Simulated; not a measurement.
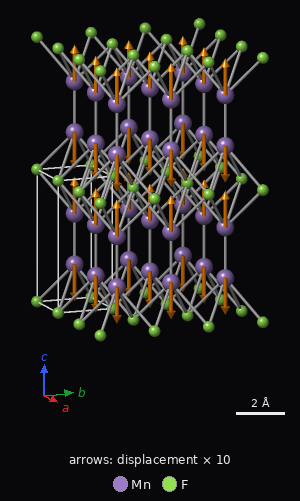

This is a relaxation of solid Mn2F (a generated structure, set up in P4/mmm). The starting structure is drawn; orange arrows show the displacements (the part carried along by the change of the cell is left out), magnified 10 times.

The picture is a ball-and-stick view of the cell of the calculation, repeated 3 × 3 × 2 with one cell outlined, seen slightly off an axis.

All numbers below come from an electronic-structure code, DFT PBE, scalar-relativistic, plane waves, PAW.

Input
```yaml
crystal:
  lattice:
    - [2.4650529567, 0.0, 0.0]
    - [0.0, 2.4650529567, 0.0]
    - [0.0, 0.0, 5.7324175201]
  atoms:
    - { symbol: Mn, position: [0.5, 0.5, 0.3081330109], spin: -2.04 }
    - { symbol: Mn, position: [0.5, 0.5, 0.6918669891], spin: -2.04 }
    - { symbol: F, position: [0.0, 0.0, 0.0] }
basis:
  ecutwfc: 420
kpoints:
  mp_grid: { grid: [18, 18, 8] }
hamiltonian:
  xc: pbe
scf:
  occupations: { method: gaussian, width: 0.1 }
output:
  forces: true
  stress: true
  eigenvalues: true
  populations: true
  write_density: true
  write_potential: true
  elf: true
  volumetric_format: npy
magnetization:
  spin_polarized: true
relax:
  adjacent_minimum: "off"
  f_tol: 0.01
  max_steps: 80
  cell: { stress_tol: 0.05 }
```

Command:
```bash
dft run input.yaml --threads 1 --pin off --max-ram 2048MiB --backend cpu --events-out ev --progress --plain --runs-dir out
```

Q: Which element moves most?

A: Manganese: up to 0.16 Å, against 0.00 Å for fluorine.

Q: Describe the change and its energy.

A: After 13 accepted moves (17 points after the start) the energy has fallen by 0.329 eV per cell of the calculation. The largest force component goes from 0.011 to 0.0022 eV/Å. The pressure goes from 0.68 to 0.01 GPa. The line search rejected the trial step at point 6 of the run, counted from 0. The SCF was repeated 3 times at an unchanged geometry on a basis and grid sized afresh for the cell, which shifted the energy by 56.9 meV per cell of the calculation at most. The largest moves relative to the cell, 0.16 Å, are those of Mn1 and Mn2. Mn2 goes along +c. F stays in place. The volume changes by +25.1 %, with a = b 2.465 → 2.686 Å (+9.0 %), c 5.732 → 6.040 Å (+5.4 %). Among the contacts that change: Mn1–Mn2 2.200 → 2.638 Å, Mn1–Mn1 2.465 → 2.686 Å, Mn1–F3 2.482 → 2.550 Å. The space group stays P4/mmm (No. 123). The run may lie on a higher electronic state than the lowest, so the end point isn't shown to be the ground-state structure.

The PBE cell relaxation behind this (3 atoms in its input) took 13 min (wall time) on one thread of Arm Neoverse V1, with a peak memory of 0.69 GiB. The host was shared with other jobs. The program was a development build.
